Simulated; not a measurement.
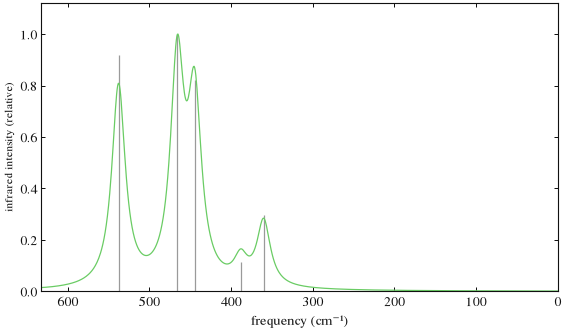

The figure shows the infrared spectrum of the zone-centre phonons for Al₂O₃, space group Immm (No. 71) (cell built by us, not taken from a database). Lines are broadened by Lorentzians of 20 cm⁻¹ full width; the spectrum is scaled to its strongest line. These are zero-field (TO) frequencies; inactive modes don't show.

Starting cell:
```xyz
5
Lattice="-1.3995 1.8684 4.4021 1.3995 -1.8684 4.4021 1.3995 1.8684 -4.4021" Properties=species:S:1:pos:R:3 pbc="T T T"
Al    0.0000    0.0000    5.7709
Al    0.0000    0.0000    3.0333
O     0.0000    1.8684    0.0000
O     1.3995    0.0000    1.7290
O     0.0000    1.8684    2.6731
```

How it was computed, with an electronic-structure code: infrared-active and silent optical phonons at the zone centre of an insulator with atoms at rest in the given cell, intensity summed over the level, zero macroscopic field, imaginary frequencies are negative; PAW. Level: PBE, no spin polarisation.

```tsv
setting	value
wave cutoff	420 eV
k mesh	10×10×10
occupations	fixed
pressure	0 GPa
```

**Which are the strongest infrared lines?**

The strongest infrared line is at 465.7 cm⁻¹, followed by 537.6 (92 % of it), 444.4 (82 % of it) and 359.9 (30 % of it).

The computed values:

```tsv
frequency (cm⁻¹)	infrared ((D/Å)²/amu)
302.0	0
359.9	9.16
385.9	0
388.0	3.54
444.4	25.3
465.7	30.8
515.1	0
522.6	0
537.6	28.3
587.3	0
639.4	0.035
774.6	0
```

Cost: the PBE phonon run behind this took 9.4 min (wall time) on one thread of Arm Neoverse V2, with a peak memory of 1.6 GiB. Launch command: `dft run input.yaml --threads 1 --pin off --max-ram 3072MiB --backend cpu --events-out ev --progress --plain --runs-dir out`. The host was shared with other jobs. The program was a development build.
